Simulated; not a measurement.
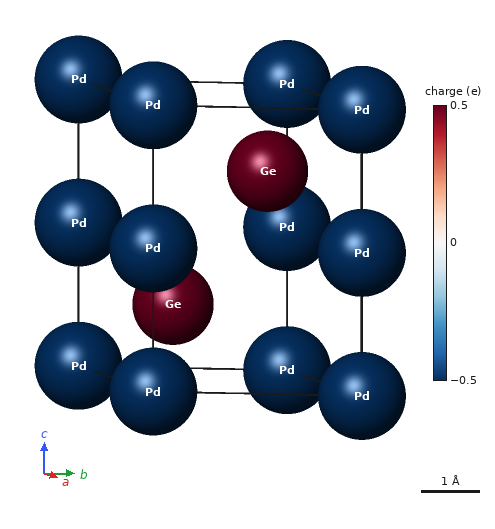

An orthographic spheres-only view of the structure, slightly off an axis. The wireframe shows the simulation cell. The atoms of this GePd cell are coloured by their Bader charge.

The numbers come from an electronic-structure code, DFT, PAW plane waves, LDA, using plane-wave cutoff 420 eV, 10×10×6 k-points, Fermi-Dirac smearing of 0.1 eV, spinor wavefunctions. The pressure of the cell is 18 GPa.

**What charges do the elements carry?**

Most positive: Ge; most negative: Pd. Charges: about Ge +0.5 e; Pd -0.5 e.

About the cell: it is a generated cell, made by putting these elements into a known structure type (the compound may or may not exist in this form), and it is unrelaxed. It was run through an electronic-structure code as a DFT input.

At this level of theory the cell isn't at rest (compressed, at 18 GPa), so its distances can differ from those at equilibrium, the more so the softer the solid.

The run behind this (4 atoms in its input) took 2 min (wall time) on 2 threads (processor not recorded). The program was a development build.
